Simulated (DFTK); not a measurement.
# TiP (F-43m) in DFTK: reference runs

Aim: a first look at TiP with PBE, on the cell as given.

Program: DFTK 0.8.2. These are calculated values, not measurements. Logs are shortened: lines on timing, memory, paths and dates and some standing lists are left out, and cuts for length are marked.

**1. The crystal as given**

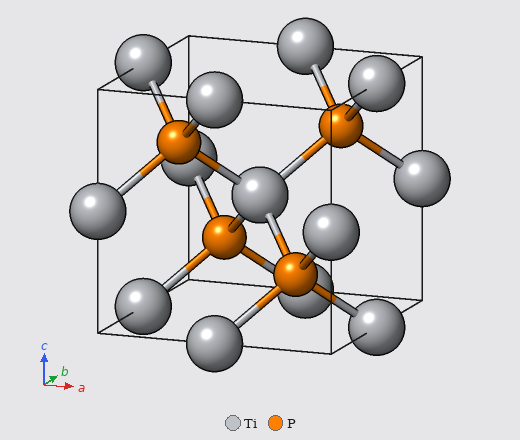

The structure, seen slightly off an axis (titanium light grey, phosphorus orange).

The cell was built by a generator and needn't be a form met in nature.

**2. Single point, PBE**

Input file run.jl:

```julia
using DFTK
using PseudoPotentialData
using Unitful, UnitfulAtomic
using LinearAlgebra, Printf
include("save.jl")
disable_threading()

# lattice vectors are the columns
lattice = austrip(1u"Å") * [           0.0         2.7753         2.7753;
                   2.7753            0.0         2.7753;
                   2.7753         2.7753            0.0]
symbols   = [:Ti, :P]
positions = [[0.5, 0.5, 0.5],
             [0.25, 0.25, 0.25]]
pseudopotentials = PseudoFamily("dojo.nc.sr.pbe.v0_4_1.standard.upf")
elements = Dict(s => ElementPsp(s, pseudopotentials) for s in unique(symbols))
atoms    = [elements[s] for s in symbols]

build_model(lattice, positions; symmetries=true) =
    model_DFT(lattice, atoms, positions;
              functionals=PBE(),
              temperature=austrip(0.05u"eV"),
              smearing=Smearing.FermiDirac(),
              symmetries)
Ecut  = 42.0  # hartree
kgrid = [8, 8, 8]
tol   = 1e-6
to_GPa = ustrip(uconvert(u"GPa", 1u"hartree/bohr^3"))

model = build_model(lattice, positions)
basis = PlaneWaveBasis(model; Ecut, kgrid)
display(basis)
scfres = self_consistent_field(basis;
                               tol,
                               nbandsalg=AdaptiveBands(model; n_bands_converge=13))
display(scfres.energies)
@printf "Fermi level: %.6f eV\n" ustrip(auconvert(u"eV", something(scfres.εF, NaN)))
forces = compute_forces_cart(scfres)
println("Forces (eV/Å)")
for (s, f) in zip(symbols, forces)
    @printf "%-3s %12.6f %12.6f %12.6f\n" s ustrip.(auconvert.(u"eV/Å", f))...
end
stress = compute_stresses_cart(scfres)
println("Stress (GPa)")
display(round.(stress * to_GPa; digits=4))
println("Levels at the first k-point (eV): ", round.(ustrip.(auconvert.(u"eV", scfres.eigenvalues[1][1:scfres.n_bands_converge])); digits=4))
save_scf!(scfres; forces, stress)
```

Potentials or basis: dojo.nc.sr.pbe.v0_4_1.standard.upf (PBE).

Run with:

```
$ julia --threads=1 run.jl  # save.jl only writes the numbers to a file and isn't shown; printed stress counts tension as positive; times include loading and compiling
```

The program printed:

```text
PlaneWaveBasis discretization:

    Ecut                 : 42.0 Ha
    fft_size             : (45, 45, 45), 91125 total points
    kgrid                : MonkhorstPack([8, 8, 8])
    num.   red. kpoints  : 512
    num. irred. kpoints  : 43

    Discretized Model(gga_x_pbe+gga_c_pbe, 3D):
        lattice (in Bohr)    : [0         , 5.24456   , 5.24456   ]
                               [5.24456   , 0         , 5.24456   ]
                               [5.24456   , 5.24456   , 0         ]
        unit cell volume     : 288.51 Bohr³

        atoms                : PTi
        pseudopot. family    : PseudoFamily("dojo.nc.sr.pbe.v0_4_1.standard.upf")

        num. electrons       : 17
        spin polarization    : none
        temperature          : 0.0018375 Ha
        smearing             : DFTK.Smearing.FermiDirac()

        terms                : Kinetic()
                               AtomicLocal()
                               AtomicNonlocal()
                               Ewald(nothing)
                               PspCorrection()
                               Hartree()
                               Xc(gga_x_pbe, gga_c_pbe)
                               Entropy()
n     Energy            log10(ΔE)   log10(Δρ)   Diag   Δtime
---   ---------------   ---------   ---------   ----   ------
  1   -66.23206563582                   -0.68    5.7    17.1s
  2   -66.30161771176       -1.16       -0.95    2.0    9.61s
  3   -66.31771594826       -1.79       -1.32    4.0    13.3s
  4   -66.31858930559       -3.06       -1.83    2.0    10.3s
  5   -66.31868921920       -4.00       -2.14    1.8    9.92s
  6   -66.31871969546       -4.52       -2.90    2.7    15.2s
  7   -66.31872083934       -5.94       -3.31    3.0    13.5s
  8   -66.31872091764       -7.11       -3.92    2.0    10.4s
  9   -66.31872092385       -8.21       -4.53    2.5    10.9s
 10   -66.31872092421       -9.44       -5.11    2.6    10.0s
 11   -66.31872092430      -10.05       -5.61    2.6    10.8s
 12   -66.31872092430      -11.34       -5.99    2.3    10.2s
 13   -66.31872092431      -11.30       -6.56    2.5    12.6s
Energy breakdown (in Ha):
    Kinetic             25.9833451
    AtomicLocal         -60.9040100
    AtomicNonlocal      1.6106254
    Ewald               -41.5227645
    PspCorrection       1.3399651
    Hartree             17.9416793
    Xc                  -10.7669501
    Entropy             -0.0006112

    total               -66.318720924306
Fermi level: 5.874091 eV
Forces (eV/Å)
Ti      0.000000     0.000000     0.000000
P       0.000000     0.000000     0.000000
Stress (GPa)
3×3 StaticArraysCore.SMatrix{3, 3, Float64, 9} with indices SOneTo(3)×SOneTo(3):
 0.0125  -0.0     0.0
 0.0      0.0125  0.0
 0.0      0.0     0.0125
Levels at the first k-point (eV): [-51.5888, -27.8457, -27.8457, -27.8457, -5.2221, 3.1622, 3.1622, 3.1622, 6.338, 6.338, 9.4484, 10.6569, 10.6569]
```

Run time: 5.4 min. Hardware: 1 thread of Intel Xeon Platinum 8259CL at 2.50GHz (Skylake/Cascade Lake), shared host; peak memory 1.8 GiB.

Results:

```
Free energy            : -1804.6243 eV
Pressure               : 0.0 GPa
Band gap on the k mesh : none (metal or under the smearing width)
```

Levels at points of the mesh, in eV from the Fermi level:
```
             k point  band 4  band 5  band 6  band 7  band 8  band 9  band 10  band 11  band 12  band 13
  (0.00, 0.00, 0.00)  -33.72  -11.10   -2.71   -2.71   -2.71    0.46     0.46     3.57     4.78     4.78
 (-0.50, 0.00, 0.00)  -33.73   -9.99   -4.22   -2.41   -2.41    0.73     0.73     0.88     3.00     3.00
(-0.50, -0.50, 0.00)  -33.73   -9.62   -4.34   -1.91   -1.91   -0.65     1.03     1.13     1.43     1.43
```

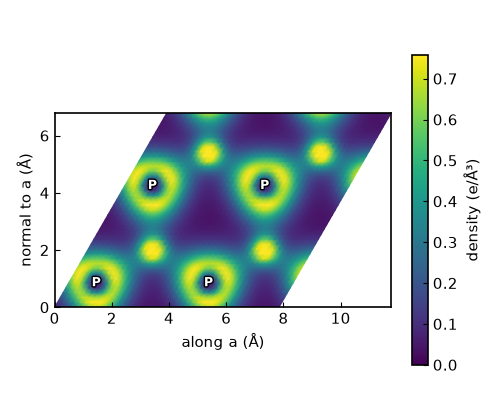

Electron density as the program wrote it (valence pseudo-density) in the ac plane at y = 0.250 (fractional), which holds P.
